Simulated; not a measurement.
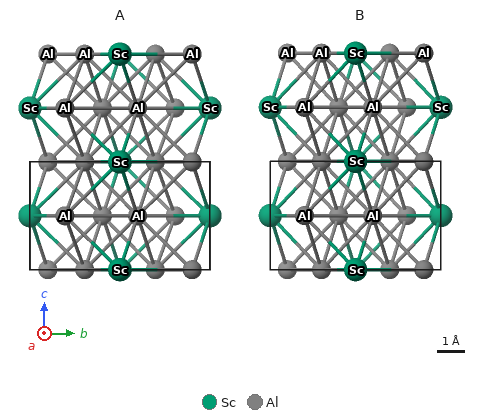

Two geometries of a crystal of ScAl4 (a generated structure, set up in C2/m) (coarse preliminary run), drawn at one scale. One is the start of a relaxation, the other its converged end. A ball-and-stick model of the conventional cell (2 times the calculation's cell), repeated 1 × 1 × 2 with one cell outlined, seen along the a axis. Lengths and directions refer to the drawn axes.

Computed with DFT PBE, scalar-relativistic, plane waves, PAW. (plane-wave cutoff 420 eV; k-point mesh 6 × 6 × 4; occupations gaussian; smearing width 0.1 eV; no spin polarisation; cell and atoms relaxed; force threshold 0.04 eV/Å; at most 70 steps)

> Which of the two is the end point?

Structure A is the relaxed one. The energy falls by 0.247 eV per cell of the calculation in 3 accepted moves (4 points after the start). The largest force component goes from 0.21 to 0.029 eV/Å. The pressure goes from 8.64 to −0.08 GPa. The SCF was repeated once at an unchanged geometry on a basis and grid sized afresh for the cell, which shifted the energy by 5.4 meV per cell of the calculation at most. The largest moves relative to the cell, 0.042 Å, are those of Al atoms. Sc stays in place. Cell: a 6.354 → 6.634 Å (+4.4 %), b 6.336 → 6.689 Å (+5.6 %), c 4.020 → 4.003 Å (−0.4 %), γ 90.1° → 90.6°. Volume +9.7 %. Some distances before and after: Al–Al 2.838 → 3.038 Å, Al–Sc 2.838 → 2.998 Å, Al–Sc 2.838 → 2.974 Å, Al–Al 2.838 → 2.973 Å. The space group, which depends on the tolerance, stays C2/m (No. 12). The run took 20 s on 1 thread of Arm Neoverse V2 (shared host), peak memory 0.36 GiB.
